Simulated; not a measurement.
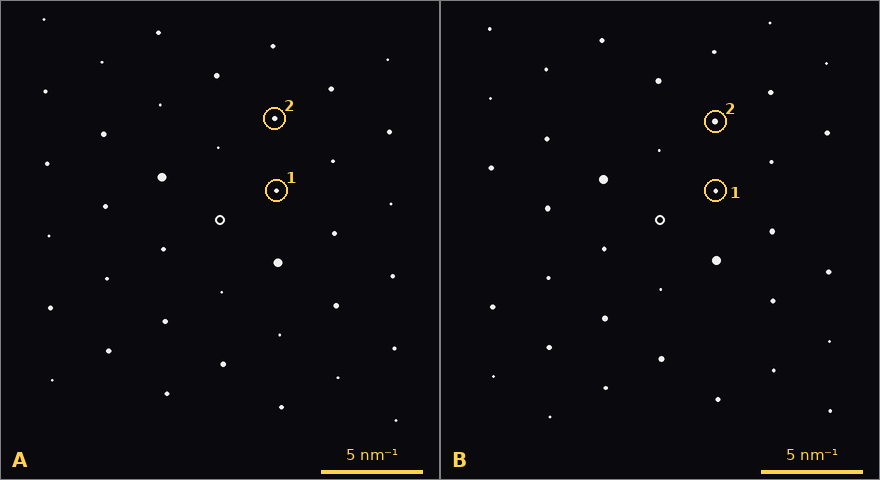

Kinematic electron diffraction patterns (120 kV, B = 0.5 Å², same scale) along [011] of the run's own cell, for the start and the end of one relaxation of ZrS2 with DFT PBE, scalar-relativistic, plane waves, PAW. k mesh 10×10×6. The start is a known structure type, and the relaxation ends in the nearest stationary point of its symmetry, not necessarily the ground state. Spot 1 is -1 0 0 and spot 2 is -1 -1 1 in both.

Start structure:

```yaml
crystal:
  lattice:
    - [3.64083, 0.00000, 0.00000]
    - [-1.82041, 3.15305, 0.00000]
    - [0.00000, 0.00000, 5.87341]
  atoms:
    - { symbol: Zr, position: [0.00000, 0.00000, 0.00000] }
    - { symbol: S, position: [0.33333, 0.66667, 0.25200] }
    - { symbol: S, position: [0.66667, 0.33333, 0.74800] }
```

Which pattern belongs to the start structure, and which to the relaxed one?

Answer. A is the start: its cell gives d(1) = 3.153 Å, d(2) = 1.739 Å and an angle of 34.2°. B is the relaxed structure, with d(1) = 3.191 Å (+1.2 %), d(2) = 1.778 Å (+2.2 %) and 33.3°.

Name reflections whose intensity changes strongly on relaxation.

Answer. 0 2 -2 goes from 12 to 23 % of the strongest spot; 1 1 -1 goes from 9.4 to 17 % of the strongest spot; 3 -2 2 goes from 6.1 to 11 % of the strongest spot.

What did the relaxation do to the structure and the energy?

Answer. The volume changed by +17.9 % to 26.49 Å³ an atom; with the mean shift removed, the atoms moved by up to 0.25 Å relative to the cell; the space group stayed P-3m1 (No. 164); the free energy fell by 16 meV an atom. Relaxed cell: a = 3.685 Å, b = 3.685 Å, c = 6.758 Å, α = 90.00°, β = 90.00°, γ = 120.00°.

Run time: a run of the PBE cell relaxation behind this (3 atoms in its input) took 31 s of wall time on 2 threads of Arm Neoverse V2, with a peak memory of 0.4 GiB. Command: `dft run input.yaml --threads 2 --pin off --max-ram 2662MiB --backend cpu --events-out ev --progress --plain --runs-dir out`. The host was shared, and the program was a development build.
